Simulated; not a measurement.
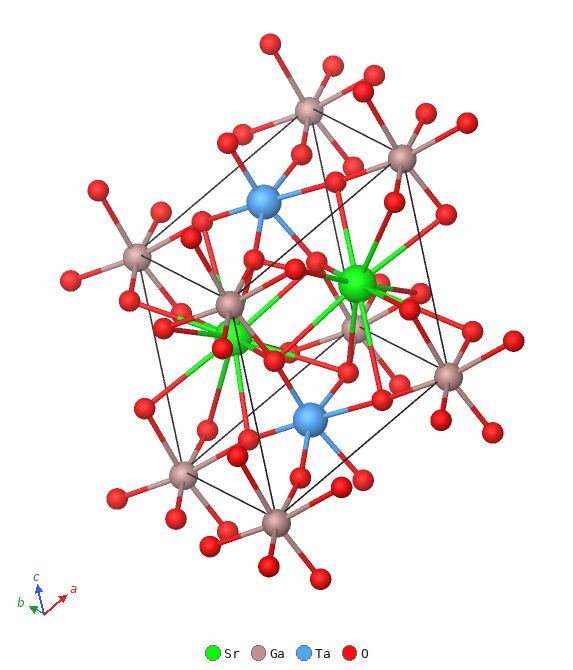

Shown here is a ball-and-stick view of the crystal, taken slightly off an axis. The frame is the simulation cell; atoms at its boundary are shown with their periodic copies. Some neighbours outside the box are added.

```xyz
10
Lattice="-0.0008 5.6734 0.0032 5.6724 -0.0008 0.0027 2.8339 2.8340 -4.0155" Properties=species:S:1:pos:R:3 pbc="T T T"
Sr    2.7716    5.6872   -2.1494
Sr    5.5429    2.9522   -1.9440
Ga    2.8862    2.7832   -3.8942
Ta    2.9425    2.7712   -0.0790
O     2.7816    2.8530   -2.0097
O     5.4572    5.7439   -2.0690
O     4.2952    4.2393   -3.7589
O     4.3803    1.5224   -0.0941
O     6.7476    7.2810   -3.9637
O     4.2394    7.0423   -3.9538
```

The numbers come from DFT, PAW plane waves, PBE, using E_cut = 420 eV, a 4×4×5 k-point grid, Fermi-Dirac smearing of 0.1 eV, no spin polarisation.

### How charged are the atoms, by the Bader scheme?

Sr +1.59 e; Ta +2.82 e; Ga +1.87 e; O -1.34 to -1.28 e.

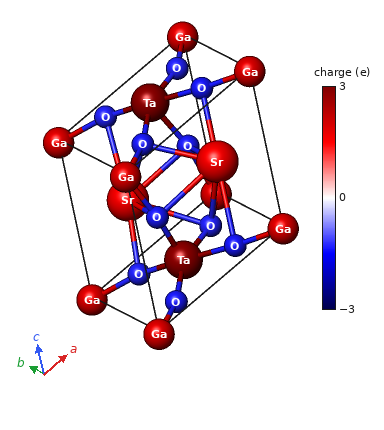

The atoms coloured by those charges.

The picture shows a known structure type with the cell strained and the atoms shaken on purpose; the geometry isn't optimised. A calculation with the program used it as input.

At this level of theory the cell isn't at rest (force components up to 3.3 eV/Å), so its distances can differ from those at equilibrium, the more so the softer the solid.

Cost: the run behind this (10 atoms in its input) took 1.9 min of wall time on 2 threads (processor not recorded). The program was a development build.
